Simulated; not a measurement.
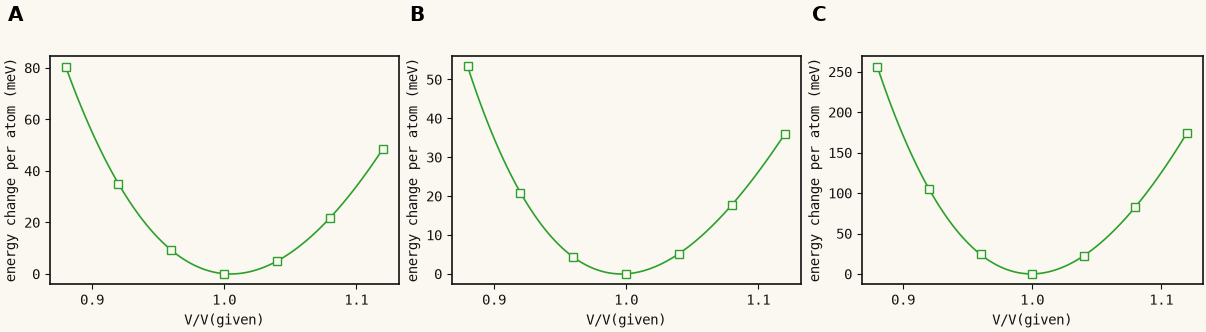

Each panel shows the energy change per atom against V/V(given) for one of these solids: In, Im-3m (No. 229), 27.8 Å³/atom; P, Fm-3m (No. 225), 14.5 Å³/atom; W, P6_3/mmc (No. 194), 16.5 Å³/atom.

How it was computed, with an electronic-structure code: plane-wave DFT, scalar-relativistic PAW made under PBE with cores redone for the functional, no dispersion; the given relaxed cell is scaled uniformly, energy at zero smearing counts from the unscaled cell, pressure at the given Fermi-Dirac smearing is positive in compression. Level: PBE, no spin polarisation.

Which panel belongs to which solid?

A is P (energy change per atom from 0.00 meV to 80.50 meV, V0 14.62 Å³/atom, B0 94.8 GPa); B is In (energy change per atom from 0.00 meV to 53.33 meV, V0 27.7 Å³/atom, B0 34.7 GPa); C is W (energy change per atom from 0 meV to 256 meV, V0 16.49 Å³/atom, B0 282 GPa).

Timing: 21 timed runs behind this (PBE equation of state) took 1.3 to 12 s of wall time each (median 2.9 s), on one thread of Intel Xeon Platinum 8259CL (Skylake/Cascade Lake). The hosts were shared, so the times are rough. The program was a development build.
